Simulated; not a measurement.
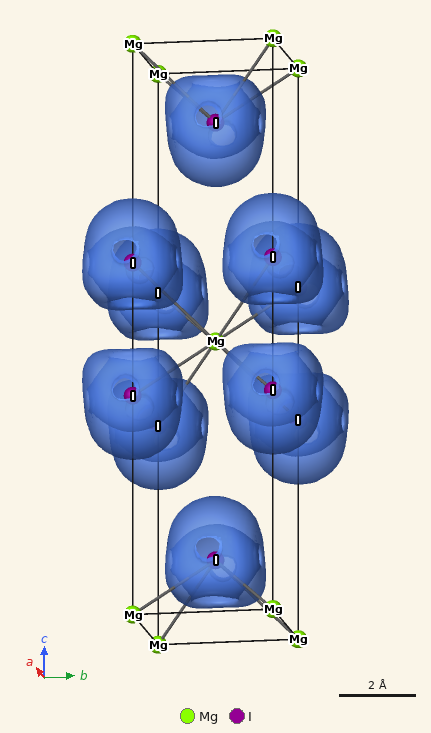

*MgI2. Isosurface of the electron localisation function at 0.7 (blue), seen at an oblique angle. Core shells and regions of very low density are left out. Sticks mark near contacts.*

Space group I4/mmm; started from the MoSi2 (C11b)_139 prototype, which need not be the ambient phase.

Level of theory: DFT PBE, scalar-relativistic, plane waves, PAW.

Core electrons are frozen (PAW), and the valence fields are smoothed inside the atomic spheres.

**Identify the bonds, lone pairs and shells in this picture.**

At this value the surface marks out four regions wrapped around I (the valence shell of each), counted in one cell of 6 atoms. Regions shared between cells count once. Profiles from the grid: Mg–I (3.23 Å): the ELF peaks at about 0.80 in the valence shell of I, 1.3 Å from its nucleus, and falls to about 0 next to Mg (a largely ionic contact).

**Does the calculation make it a metal, or give it a gap?**

It is gapped, with a Kohn–Sham gap of 0.36 eV at the computed k-points (the band edges may lie off the mesh, which would make the gap smaller).

Timing: the PBE cell relaxation behind this (3 atoms in its input) took 6.9 min of wall time on one thread of Arm Neoverse V1, with a peak memory of 0.78 GiB. The command was `dft run input.yaml --threads 1 --pin off --max-ram 2560MiB --backend cpu --events-out ev --progress --plain --runs-dir out`. The host was shared with other jobs. The program was a development build.
